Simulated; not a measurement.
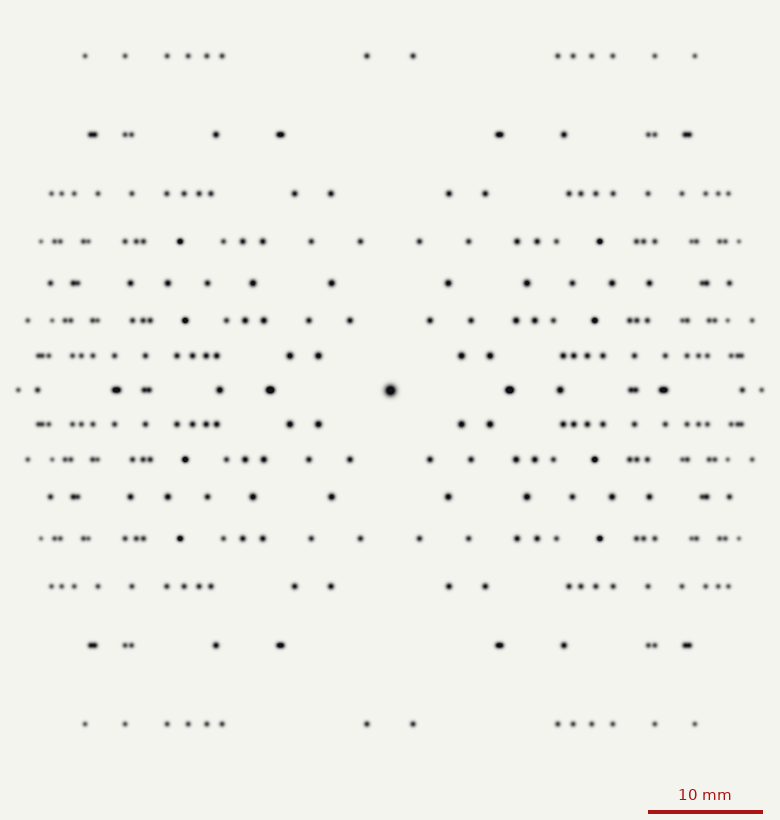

Simulated X-ray rotation photograph: Mo Kα radiation (λ = 0.7107 Å), cylindrical film of radius 30.0 mm unrolled, rotation axis vertical and normal to the beam, kinematic intensities without Lorentz or polarisation factors, the film spanning ±63° about the beam; spots down to d = 0.67 Å.

Measure the layer lines and find the identity period along the axis.

Answer. The first layer line lies 3.0 mm from the equator, so tan ν = 0.101, sin ν = 0.100 and the period is λ/sin ν = 7.09 Å. Further lines follow at 6.1, 9.5, 13.1, 17.4, 22.6, 29.6 mm.

The crystal is Hg, space group R-3m (No. 166), a = 4.092 Å, c = 6.010 Å (hexagonal axes). Structure: the end point of a relaxation with the program, DFT PBE, scalar-relativistic, plane waves, PAW.

About which axis was it rotated?

Answer. About [210] (or an equivalent direction), whose length in the conventional cell is 7.088 Å. The period alone comes close to that of [101] as well.

Timing: a run of the PBE cell relaxation behind this took 56 s of wall time on 2 threads (processor not recorded). The program was a development build.
